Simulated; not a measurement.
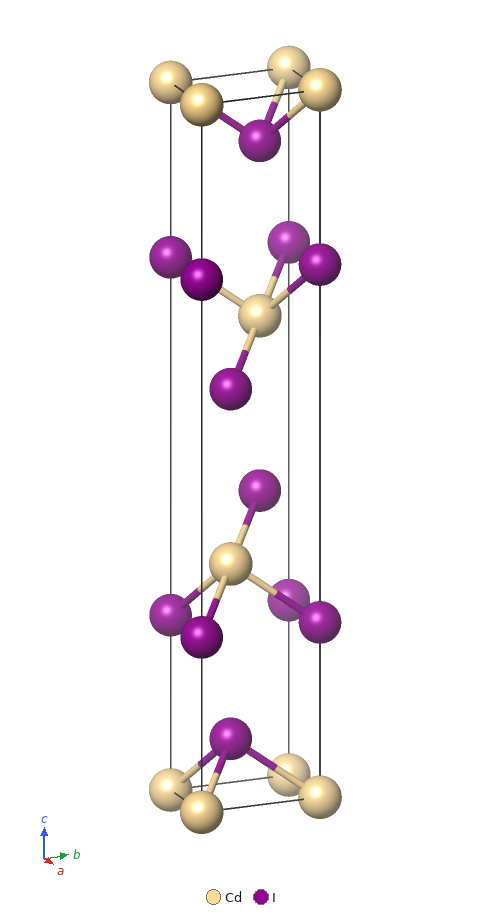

Crystal structure, ball-and-stick style, seen slightly off an axis. The frame is the conventional unit cell; atoms at its boundary are shown with their periodic copies. Cell: a = 4.30 Å, b = 4.30 Å, c = 19.51 Å, α = 90.00°, β = 90.00°, γ = 120.00°.

Its origin is a generated cell, made by putting these elements into a known structure type (the compound may or may not exist in this form). The atoms were relaxed in a fixed cell with DFT, PAW plane waves, PBE, spin-orbit.

Summary of the structure:

Answer. Formula: CdI2. The atoms follow space group R-3m (No. 166); the Bravais lattice is rhombohedral (trigonal R). Type of structure: cadmium chloride (CdCl₂) type. With Z = 3, the cell contains 3 Cd, 6 I. Cd is linked to six I in an octahedral arrangement at about 3.0 Å. Each I atom has three Cd in a trigonal pyramidal arrangement at about 3.0 Å around it. The bonds build CdI2 layers parallel to (001).

Level of theory and settings: unnamed code, DFT, PAW plane waves, PBE, spin-orbit, plane-wave cutoff 420 eV, k-points about 0.29 Å⁻¹ apart, Gaussian smearing of 0.019 eV, no moments seeded, so the run stays non-magnetic, spinor wavefunctions.

What is the band gap, if any?

Answer. A semiconductor at this level, with a gap of 1.65 eV on the k-mesh.

State the Bader charges by element.

Answer. Cd +0.78 e; I -0.39 e.

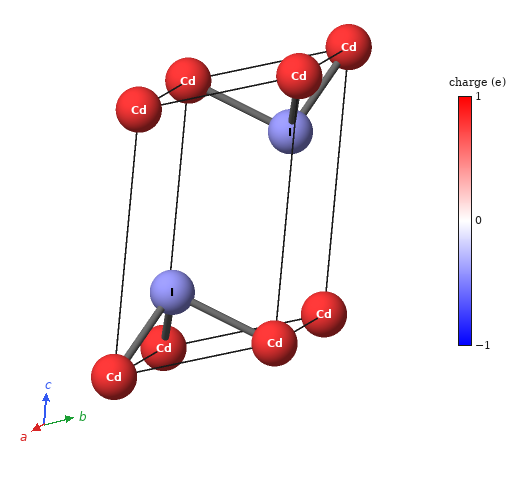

The atoms coloured by those charges. The run's cell of 3 atoms is drawn, so axes and origin can differ from the first picture.

Does the calculation find this structure at rest?

Answer. No. All forces vanish to within 0.01 eV/Å. The pressure is 2.0 GPa, so the cell would expand. The stress isn't hydrostatic: its largest component is 2.7 GPa in size.

Run time: the run behind this (3 atoms in its input) needed 2.8 min of wall time on 2 threads of Arm Neoverse N1, with a peak memory of 0.8 GiB. The command was `dft run input.yaml --threads 2 --pin off --max-ram 2560MiB --backend cpu --events-out ev --progress --plain --runs-dir out`. The host was shared, so the time is rough. The program was a development build.
